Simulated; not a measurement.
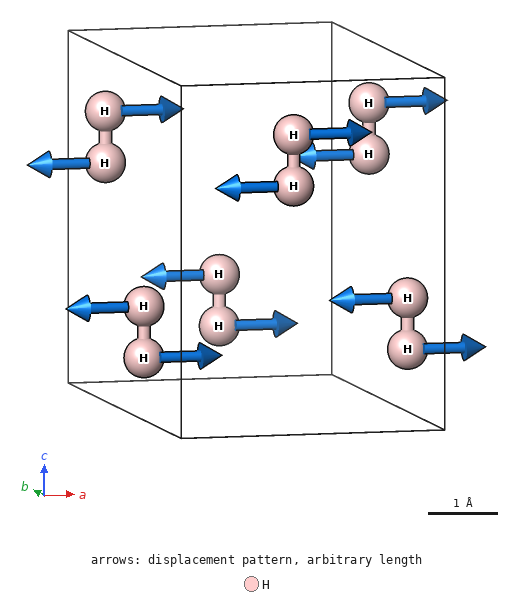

The lowest optical mode of a crystal of H (a generated structure), space group Cmcm (No. 63), at the zone centre. The blue arrows are the displacements of the atoms (eigenvector over the root of the mass), of arbitrary overall length and sign. The picture is a ball-and-stick view of the conventional cell (2 times the calculation's cell), seen slightly off an axis. Lengths and directions refer to the drawn axes.

All numbers below come from DFT PBE, scalar-relativistic, plane waves, PAW.

Input file:
```yaml
crystal:
  lattice:
    - [1.9744811826, -3.2954195311, 0.0]
    - [1.9744811826, 3.2954195311, 0.0]
    - [0.0, 0.0, 5.1554645555]
  atoms:
    - { symbol: H, position: [0.6707748863, 0.3292251137, 0.1771855423] }
    - { symbol: H, position: [0.3292251137, 0.6707748863, 0.6771855423] }
    - { symbol: H, position: [0.3292251137, 0.6707748863, 0.8228144577] }
    - { symbol: H, position: [0.6707748863, 0.3292251137, 0.3228144577] }
basis:
  ecutwfc: 420
kpoints:
  mp_grid: { grid: [8, 8, 6] }
hamiltonian:
  xc: pbe
scf:
  occupations: { method: fixed }
output:
  eigenvalues: true
phonons:
  method: dfpt
  dielectric: true
  rigid_motions: translations
  eigenvectors: true
  qmesh: [2, 2, 1]
  temperatures: { t_max: 1000, t_step: 100 }
  qpath:
    path:
      - [[0.0, 0.0, 0.0], [-0.5, 0.5, 0.0], [-0.33974796, 0.66025204, 0.0]]
      - [[0.33974796, 0.33974796, 0.0], [0.0, 0.0, 0.0], [0.0, 0.0, 0.5], [0.33974796, 0.33974796, 0.5]]
      - [[-0.33974796, 0.66025204, 0.5], [-0.5, 0.5, 0.5], [-0.5, 0.5, 0.0]]
      - [[0.0, 0.0, 0.0], [0.0, 0.5, 0.0], [0.0, 0.5, 0.5], [0.0, 0.0, 0.5], [-0.5, 0.5, 0.5]]
    npoints: 8
```

Launched with:
```bash
dft run input.yaml --threads 1 --pin off --max-ram 2560MiB --backend cpu --events-out ev --progress --plain --runs-dir out
```

Frequencies are those without the non-analytic (LO–TO) term.

Is the structure stable against all modes at this point?

No. This is the A_u mode at 2.75i THz, the lowest optical level, silent by symmetry (neither infrared- nor Raman-active). All motion is along a; atoms of one kind move against one another, with no net shift of their sublattice; the H–H bond lengths don't change to first order, so for these it is a bending, tilting or sliding motion. The frequency is imaginary, so the structure is unstable against this distortion. Freezing in the drawn pattern lowers the space group from Cmcm to C222₁ (No. 20). In all, 2 levels are unstable: A_u 92i cm⁻¹, B₁u 89i cm⁻¹.

Limits of the set-up: without a dispersion correction the spacing of layers or molecules that only dispersion holds together is unreliable.

The PBE phonon run behind this took 83 s of wall time on one thread of Intel Xeon at 2.5 GHz (Skylake/Cascade Lake), with a peak memory of 0.55 GiB. The host was shared with other jobs. The program was a development build.
